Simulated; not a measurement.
# Run report: LaHg, phonon calculation (part 1 of 2)

LaHg (Pm-3m, 2 atoms in the cell), computed with DFT PBEsol, scalar-relativistic, plane waves, PAW, no spin polarisation.

It belongs to a series of runs on one base structure; here: phonons by finite displacements. Figures and captions count atoms from 1; the log counts them from 0 in places.

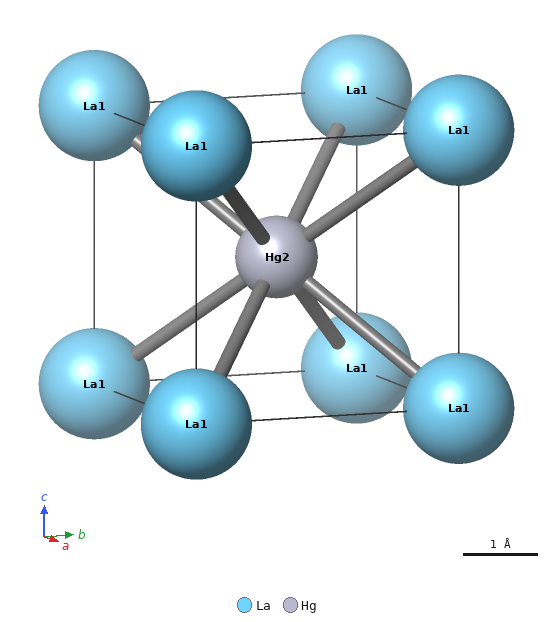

**Figure 1.** The input geometry (ball-and-stick view of the cell of the calculation, seen slightly off an axis; atoms are numbered from 1 in the order of the input). An atom can appear more than once, as a periodic image. Near neighbours in the periodic cell (some may lie outside the picture): La has 8 Hg at 3.32 Å; Hg has 8 La at 3.32 Å.

### Input
```yaml
crystal:
  lattice:
    - [3.8380661939, 0.0, 0.0]
    - [0.0, 3.8380661939, 0.0]
    - [0.0, 0.0, 3.8380661939]
  atoms:
    - { symbol: La, position: [0.0, 0.0, 0.0] }
    - { symbol: Hg, position: [0.5, 0.5, 0.5] }
basis:
  ecutwfc: 420
  ecutrho_ratio: 4
kpoints:
  mp_grid: { grid: [10, 10, 10] }
hamiltonian:
  xc: pbesol
scf:
  occupations: { method: gaussian, width: 0.15 }
output: {}
phonons:
  method: fd
  supercell: [2, 2, 2]
  qpath:
    path:
      - [[0.0, 0.0, 0.0], [0.0, 0.5, 0.0], [0.5, 0.5, 0.0], [0.0, 0.0, 0.0], [0.5, 0.5, 0.5], [0.0, 0.5, 0.0]]
      - [[0.5, 0.5, 0.5], [0.5, 0.5, 0.0]]
    npoints: 6
  temperatures: { t_min: 0, t_max: 1000, t_step: 100 }
```

Command:
```bash
dft run input.yaml --threads 4 --pin off --max-ram 8192MiB --backend cpu --events-out ev --progress --plain --runs-dir out
```

### The program's output
```
Engine: dft, x86_64-unknown-linux-gnu
Pseudopotentials: kind: paw
Pseudopotential: La, paw, valence charge 11, recommended cutoff 420 eV (normal), La.paw
Pseudopotential: Hg, paw, valence charge 20, recommended cutoff 420 eV (normal), Hg.paw
Functional definition: PBEsol
  exchange = pbesol_x
  correlation = pbesol_c
Crystal: 16 atoms, lattice volume = 452.301 Å³
Basis set: ecut = 420 eV, 8829 PW (Γ), exchange–correlation on 108×108×108 points (8 copies of the dense FFT grid, shifted against one another)
Bands: 160, of which v1, the nominal top of the filled ones, is band 124 counted from 1 (123 counted from 0)
Symmetry: 384 space group operations
k-points: 10 of 125
Non-local potential: La, projectors of the file, l = 0: 3, l = 1: 2, l = 2: 2, l = 3: 3
Non-local potential: Hg, projectors of the file, l = 0: 3, l = 1: 2, l = 2: 2, l = 3: 1
PAW form: soft (Blöchl's): semilocal exchange-correlation on the pseudo side does not see the compensation charge
PAW frozen core: La, regenerated for the run's functional, and the local potential with it (the file was generated under x = pbe(κ = 0.804, μ = 0.2195149727645171), c = pbe(β = 0.06672455060314922))
PAW frozen core: Hg, regenerated for the run's functional, and the local potential with it (the file was generated under x = pbe(κ = 0.804, μ = 0.2195149727645171), c = pbe(β = 0.06672455060314922))
PAW one-centre angular grid: La, 590 points (default); XC on 64 Gauss nodes
PAW one-centre angular grid: Hg, 590 points (default); XC on 64 Gauss nodes
Initial density: handed on by an earlier stage of this run
Initial wavefunctions: those handed on with the density
Functional: x = pbesol(κ = 0.804, μ = 0.12345679012345678), c = pbesol(β = 0.046)
SCF iter   1: F=—  HF=-158643.122420 eV  |F-HF|=—  |Δ(HF+E_count)|=         —  Δρ=2.24e-8  dr2=1.43e-12  ethr=1.00e-12  ⟨swp⟩=3.0  Hψ=3982  notcnv=0  defer=7
preconditioner: auto → Kerker (q_TF=auto, 2.468 Å⁻¹)  [metal: Δε(μ)=0.011 eV  Ē_g=10.006 eV  σ=0.150 eV  W_gap=0.04  n_scr=122 (ndim 8)  ℏωp=22.6 eV  f_vac=0.000  D(μ)=24.54/eV (n_scr^D=250)]
SCF iter   2: F=-158643.122420 eV  HF=-158643.122420 eV  |F-HF|=0.00e0  |Δ(HF+E_count)|=  5.82e-11  Δρ=1.33e-8  dr2=5.65e-13  ethr=1.00e-12  ⟨swp⟩=8.7  Hψ=4940  notcnv=0
SCF 1 converged in 2 iterations: F = -158643.122420 eV  dr2 = 5.65e-13
  greatest PAW one-centre occupation: 1.000 electrons in one spin orbital (limit 2), on the Hg atom at site 15 (counted from 0), in its partial waves of l = 0
phonons: the bands overlap, so this run is a metal and interpolates without the dipole-dipole term. If the crystal is really an insulator or semiconductor, its LO-TO splitting is missing
Symmetry: 8 space group operations
k-points: 18 of 125 (time reversal used)
iter 1 solved again at ethr=2.00e-8 eV; its pass at ethr=3.10e-3 eV (dr2=4.96e-5 eV) is discarded
SCF iter   1: F=—  HF=-158643.121657 eV  |F-HF|=—  |Δ(HF+E_count)|=         —  Δρ=4.90e-5  dr2=6.13e-5  ethr=2.00e-8  ⟨swp⟩=2.7  Hψ=9893  notcnv=0  defer=20
SCF iter   2: F=—  HF=-158643.121694 eV  |F-HF|=—  |Δ(HF+E_count)|=   3.66e-5  Δρ=2.87e-5  dr2=2.41e-5  ethr=2.00e-8  ⟨swp⟩=2.0  Hψ=2613  notcnv=0  defer=20
SCF iter   3: F=—  HF=-158643.121697 eV  |F-HF|=—  |Δ(HF+E_count)|=   2.87e-6  Δρ=5.15e-6  dr2=5.18e-7  ethr=9.71e-9  ⟨swp⟩=2.1  Hψ=3262  notcnv=0  defer=20
SCF iter   4: F=—  HF=-158643.122410 eV  |F-HF|=—  |Δ(HF+E_count)|=   7.13e-4  Δρ=1.27e-6  dr2=1.01e-8  ethr=2.09e-10  ⟨swp⟩=2.5  Hψ=4168  notcnv=0  defer=20
SCF iter   5: F=—  HF=-158643.122410 eV  |F-HF|=—  |Δ(HF+E_count)|=   1.22e-9  Δρ=3.97e-7  dr2=1.39e-9  ethr=4.07e-12  ⟨swp⟩=2.6  Hψ=4802  notcnv=0  defer=20
SCF iter   6: F=—  HF=-158643.122410 eV  |F-HF|=—  |Δ(HF+E_count)|=  1.75e-10  Δρ=1.29e-7  dr2=2.27e-10  ethr=1.00e-12  ⟨swp⟩=3.0  Hψ=4841  notcnv=0  defer=20
SCF iter   7: F=—  HF=-158643.122410 eV  |F-HF|=—  |Δ(HF+E_count)|=  5.82e-11  Δρ=3.48e-8  dr2=1.91e-11  ethr=1.00e-12  ⟨swp⟩=1.0  Hψ=2468  notcnv=0  defer=20
SCF iter   8: F=-158643.122410 eV  HF=-158643.122410 eV  |F-HF|=8.73e-11  |Δ(HF+E_count)|=  5.82e-11  Δρ=1.54e-8  dr2=2.00e-12  ethr=1.00e-12  ⟨swp⟩=7.1  Hψ=15536  notcnv=0
SCF 2 converged in 8 iterations: F = -158643.122410 eV  dr2 = 2.00e-12
  greatest PAW one-centre occupation: 1.000 electrons in one spin orbital (limit 2), on the Hg atom at site 7 (counted from 0), in its partial waves of l = 0
iter 1 solved again at ethr=1.25e-7 eV; its pass at ethr=3.10e-3 eV (dr2=3.10e-4 eV) is discarded
SCF iter   1: F=—  HF=-158643.121635 eV  |F-HF|=—  |Δ(HF+E_count)|=         —  Δρ=6.51e-5  dr2=3.75e-5  ethr=1.25e-7  ⟨swp⟩=2.4  Hψ=10108  notcnv=0  defer=18
SCF iter   2: F=—  HF=-158643.121713 eV  |F-HF|=—  |Δ(HF+E_count)|=   7.84e-5  Δρ=3.44e-5  dr2=8.70e-6  ethr=1.51e-8  ⟨swp⟩=2.1  Hψ=4531  notcnv=0  defer=18
SCF iter   3: F=—  HF=-158643.122414 eV  |F-HF|=—  |Δ(HF+E_count)|=   7.01e-4  Δρ=5.26e-6  dr2=1.71e-7  ethr=3.51e-9  ⟨swp⟩=2.0  Hψ=4237  notcnv=0  defer=18
SCF iter   4: F=—  HF=-158643.122414 eV  |F-HF|=—  |Δ(HF+E_count)|=   1.14e-9  Δρ=2.02e-6  dr2=1.63e-8  ethr=6.89e-11  ⟨swp⟩=2.2  Hψ=4318  notcnv=0  defer=18
SCF iter   5: F=—  HF=-158643.122414 eV  |F-HF|=—  |Δ(HF+E_count)|=  7.86e-10  Δρ=4.71e-7  dr2=1.94e-9  ethr=6.57e-12  ⟨swp⟩=2.3  Hψ=4385  notcnv=0  defer=18
SCF iter   6: F=—  HF=-158643.122414 eV  |F-HF|=—  |Δ(HF+E_count)|=  1.16e-10  Δρ=1.43e-7  dr2=1.49e-10  ethr=1.00e-12  ⟨swp⟩=2.0  Hψ=3962  notcnv=0  defer=18
SCF iter   7: F=—  HF=-158643.122414 eV  |F-HF|=—  |Δ(HF+E_count)|=  8.73e-11  Δρ=3.28e-8  dr2=8.06e-12  ethr=1.00e-12  ⟨swp⟩=1.0  Hψ=2468  notcnv=0  defer=18
SCF iter   8: F=-158643.122414 eV  HF=-158643.122414 eV  |F-HF|=0.00e0  |Δ(HF+E_count)|=  2.91e-11  Δρ=9.41e-9  dr2=3.82e-13  ethr=1.00e-12  ⟨swp⟩=6.9  Hψ=14693  notcnv=0
SCF 3 converged in 8 iterations: F = -158643.122414 eV  dr2 = 3.82e-13
  greatest PAW one-centre occupation: 1.000 electrons in one spin orbital (limit 2), on the Hg atom at site 1 (counted from 0), in its partial waves of l = 0
SCF converged after 2 iterations
Free energy (F): -158643.122420 eV
Harris-Foulkes:  -158643.122420 eV  (|F-HF|=0.00e0)
Internal energy: -158642.846390 eV  (E = F + TS)
E sigma→0 (E₀):  -158642.984405 eV
Entropy (-TS):   -0.276030 eV (-17.252 meV/atom)
Fermi energy:    13.776625 eV
--- Per-component energies (eV) ---
  E_band       = -3504.680998
  E_kinetic    = 6376.995182
  E_local      = -26129.874464  (includes V_loc(G=0)·N_el)
  E_nonlocal   = 1366.198513
  E_hartree    = 11113.425277
  E_xc         = -2867.797982
  E_vxc        = -3284.022662  (∫ρ·V_xc dr)
  E_paw        = -121026.365729  (= ΣΔE_a)
  E_vpaw       = -4060.835146  (= ΣTr[D̂ρ^β])
  E_aug_tail   = 0.007032  (compensation charges beyond the density's cutoff)
  E_ewald      = -27479.419505
  E_core_change = 3.985286  (= ΣΔE_core)
  E_smearing   = -0.276030  (= −TS)
  E_closure    = 0.000000  (closes the sum)
  Σ components = -158643.122420   (vs F -158643.122420, Δ=0.00e0)
--- Forces (eV/Å), atoms counted from 1 ---
  atom   1  La     0.00000000    -0.00000000    -0.00000000
  atom   2  Hg     0.00000000    -0.00000000     0.00000000
  atom   3  La     0.00000000    -0.00000000     0.00000000
  atom   4  Hg     0.00000000     0.00000000    -0.00000000
  atom   5  La    -0.00000000    -0.00000000     0.00000000
  atom   6  Hg     0.00000000    -0.00000000    -0.00000000
  atom   7  La     0.00000000    -0.00000000    -0.00000000
  atom   8  Hg     0.00000000    -0.00000000    -0.00000000
  atom   9  La     0.00000000    -0.00000000     0.00000000
  atom  10  Hg     0.00000000     0.00000000     0.00000000
  atom  11  La     0.00000000    -0.00000000     0.00000000
  atom  12  Hg     0.00000000     0.00000000     0.00000000
  atom  13  La     0.00000000    -0.00000000     0.00000000
  atom  14  Hg     0.00000000    -0.00000000     0.00000000
  atom  15  La     0.00000000    -0.00000000     0.00000000
  atom  16  Hg     0.00000000    -0.00000000    -0.00000000
  max |Σ_I F_I| component: 3.19e-28 eV/Å
--- Band table (eV; the first three rows and the last of 10) ---
  k-point 0: bands = ["-101.6540", "-101.6540", "-101.6540", "-101.6540", "-101.6540", "-101.6540", "-101.6540", "-101.6540", "-50.0143", "-50.0143", "-50.0143", "-50.0142", "-50.0142", "-50.0142", "-50.0142", "-50.0142", "-50.0142", "-50.0141", "-50.0141", "-50.0141", "-50.0129", "-50.0129", "-50.0129", "-50.0128", "-50.0128", "-50.0128", "-50.0128", "-50.0128", "-50.0128", "-50.0127", "-50.0127", "-50.0127", "-19.2475", "-19.1930", "-19.1930", "-19.1930", "-19.1440", "-19.1440", "-19.1440", "-19.0940", "-3.3912", "-3.3912", "-3.3912", "-3.2261", "-3.2261", "-3.2261", "-3.2261", "-3.2261", "-3.2261", "-3.1703", "-3.1703", "-3.1703", "-2.6600", "-2.6600", "-2.6600", "-2.6158", "-2.6158", "-2.6158", "-2.6158", "-2.6158", "-2.6158", "-2.5297", "-2.5297", "-2.5297", "6.1530", "6.1530", "6.2156", "6.2156", "6.2156", "6.2527", "6.2527", "6.2527", "6.2767", "6.2767", "6.2767", "6.3884", "6.3884", "6.3884", "6.3884", "6.3884", "6.3884", "6.5639", "6.5639", "6.5639", "6.5955", "6.5955", "6.5955", "6.5955", "6.5955", "6.5955", "6.5998", "6.5998", "6.5998", "6.6381", "6.6381", "6.6381", "6.6521", "6.6521", "6.6521", "6.6830", "6.9440", "6.9440", "6.9440", "6.9560", "6.9560", "8.9348", "8.9348", "8.9348", "9.3532", "9.3532", "9.3532", "10.9595", "10.9595", "10.9595", "10.9855", "11.5735", "11.5735", "11.5735", "13.5717", "13.5717", "13.5717", "13.7253", "13.7253", "14.0108", "14.0108", "14.0108", "14.0108", "14.0108", "14.0108", "14.3721", "14.3721", "14.3721", "14.6743", "14.6743", "14.6743", "14.6743", "14.6743", "14.6743", "15.2282", "15.2282", "15.2282", "15.2390", "15.2390", "15.2390", "15.2737", "15.2737", "15.2737", "15.3045", "15.3045", "15.3045", "15.3175", "15.3175", "15.3175", "15.3175", "15.3175", "15.3175", "15.3454", "15.3454", "15.3454", "15.3803"]
```

The PBEsol phonon run behind this took 83 s of wall time on 4 threads of Intel Xeon at 2.7 GHz, with a peak memory of 2.4 GiB. The host was shared, so the time is rough. The program was a development build.
